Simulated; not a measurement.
System: wurtzite CdSe, space group P6_3mc, 4 atoms in the cell, relaxed with r2SCAN, then under −1 % hydrostatic strain; a = 4.297 Å, c = 7.006 Å (hexagonal axes). Run without spin-orbit coupling: r2SCAN, built-in PAW set, 12×12×4 k mesh, 500 eV cutoff, fixed occupations. Run with it: r2SCAN, built-in PAW set, 12×12×4 k mesh, 500 eV cutoff, Fermi-Dirac smearing of 0.02 eV. Neither carries moments.

Without spin-orbit coupling the direct gap is 1.18 eV at Γ.

What does spin-orbit coupling change near the gap?

Without it a twofold level lies 0.046 eV above a single one. The coupling mixes them into three pairs, the lower two 0.027 and 0.370 eV under the top one. The vertical gap goes from 1.18 to 1.06 eV at Γ. The smallest gap over all k points computed narrows from 1.18 eV (valence top at Γ, conduction bottom at Γ) to 1.06 eV.

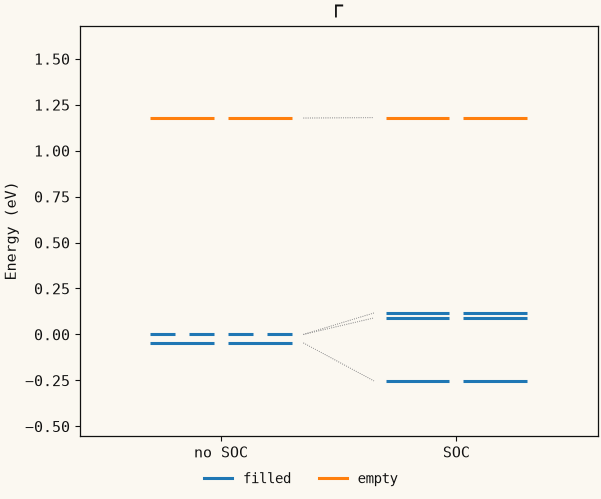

Levels at Γ, each bar one state with spin counted. Zero is the valence top without spin-orbit coupling, and the two sets are aligned on the mean of the six top valence states at Γ.

The PAW data sets were made with another functional. LDA, GGA and most meta-GGA functionals understate gaps.

Run times: of two timed runs behind this (inputs of 4 atoms), the shorter took 13 s of wall time and the longer 16 s, on 2 to 4 threads of AMD EPYC 7R13 (Zen 3) or Intel Xeon at 2.7 GHz, plus one NVIDIA H100 GPU for one of the runs. Of these: r2SCAN single point, 16 s on 4 threads. The hosts were shared with other jobs. The program was a development build.
